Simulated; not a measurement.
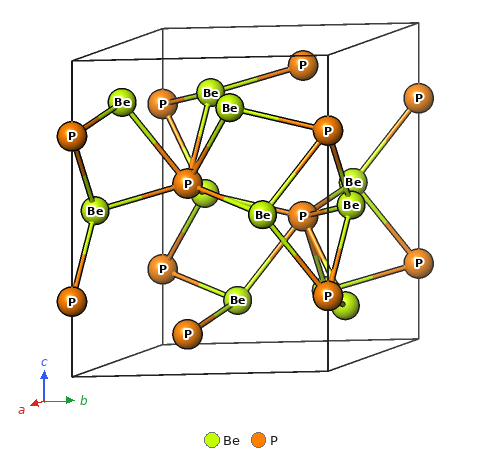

The figure gives a ball-and-stick picture of the atoms, viewed slightly off an axis. The conventional unit cell is drawn as a box. Cell: a = 5.59 Å, b = 5.59 Å, c = 6.87 Å, α = 90.00°, β = 90.00°, γ = 120.00°.

It goes back to a structure type filled with these elements by a generator (whether the compound takes this form wasn't checked). Earlier steps of the study may have refined or changed the cell and positions. It went into a calculation with the program.

Q: Give a description of the structure.

A: The solid is Be₃P₂. The structure has R32 (No. 155) symmetry and a rhombohedral (trigonal R) lattice. Content of the cell: 9 Be, 6 P (Z = 3). Each Be atom has four P in a distorted tetrahedral arrangement at about 2.2 to 2.3 Å around it. P is coordinated by six Be at about 2.2 to 2.3 Å. The bonds build a three-dimensional framework.

Level of theory and settings: DFT PBE, scalar-relativistic, plane waves, PAW, a basis cut at 420 eV, k-points about 0.13 Å⁻¹ apart, Gaussian smearing of 0.1 eV, no spin polarisation.

Q: Does it come out as a metal, or with a gap?

A: No gap: in this calculation bands cross the Fermi level.

Q: What charge does Bader's analysis assign to each element?

A: Be +1.53 e; P -2.29 e.

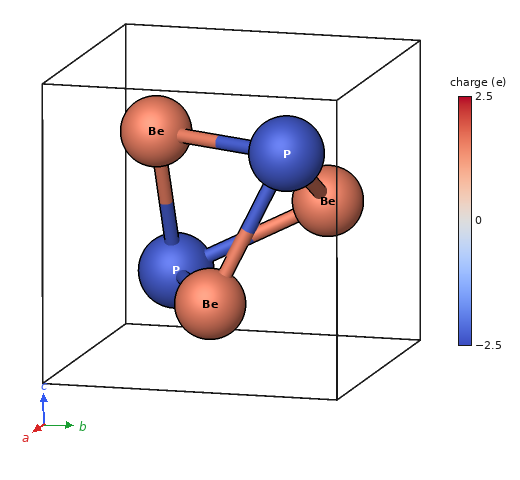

The atoms coloured by those charges. The run's cell of 5 atoms is drawn, so axes and origin can differ from the first picture.

Q: Is the structure in equilibrium?

A: Yes. All forces vanish to within 0.01 eV/Å. The pressure is 0.0 GPa, close to zero.

The PBE single point behind this (5 atoms in its input) took 2.5 min of wall time on one thread of Arm Neoverse V1, with a peak memory of 0.5 GiB. The command was `dft run input.yaml --threads 1 --pin off --max-ram 2560MiB --backend cpu --events-out ev --progress --plain --runs-dir out`. The host was shared, so the time is rough. The program was a development build.
